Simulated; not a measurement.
The input:

```
crystal:
  lattice:
    - [-0.043675, 3.002402, 2.997797]
    - [2.907495, 0.019737, 2.934385]
    - [2.952514, 2.984009, -0.025282]
  atoms:
    - { symbol: Sm, position: [0.040201, 0.858743, 0.107233] }
    - { symbol: Sb, position: [0.513492, 0.445502, 0.591562] }
kpoints:
  mp_grid: { grid: [5, 5, 5], shift: [0.0, 0.5, 0.5] }
magnetization:
  spin_polarized: false
scf:
  occupations: { method: fermi_dirac, width: 0.0161 }
  lower_state_search: "off"
  max_iter: 200
hamiltonian:
  pseudopotentials: { kind: paw }
  xc: pbe
  hubbard:
    projectors: all-electron-ortho-atomic
    sites: [{ species: Sm, l: f, u_eff: 5.02 }]
basis:
  ecutwfc: 420
  fft_grid_basis: typed
output:
  forces: true
  stress: true
  eigenvalues: true
  bader: true
  populations: true
  elf: true
  write_potential: true
  volumetric_format: npy
  dos:
    e_range: [-12, 8]
    de: 0.05
    projected: { site_lists: { Sb: [Sb], Sm: [Sm] } }
checkpoint:
  read: saved_state
```

How will the Sm f shell be filled?

Counting eigenvalues over 0.6 as filled, Sm has 6 filled f states (f⁶); the eigenvalues sum to 5.7.

The open f shell carries no moment in this run, so this isn't likely the ground state. This magnetic state lies 2624 meV an atom above the lowest one found. The structure was built from a prototype or by substitution, so it need not be a known phase. The atoms aren't at rest in this cell (largest force 2.3 eV/Å), so the relaxed material can differ. The cell is at 19 GPa in this functional. Spin-orbit coupling is left out, which matters for Sm.

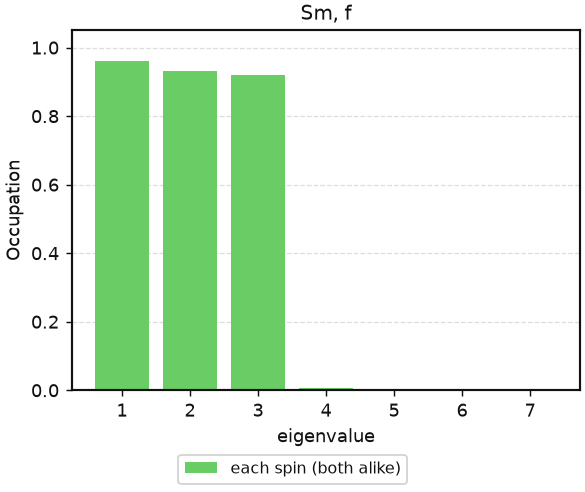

Eigenvalues of the local occupation matrix of the f shell (Löwdin-orthogonalised atomic projectors).

Run time: the run behind this (2 atoms in its input) took 64 s of wall time on one thread (processor not recorded). The program was a development build.
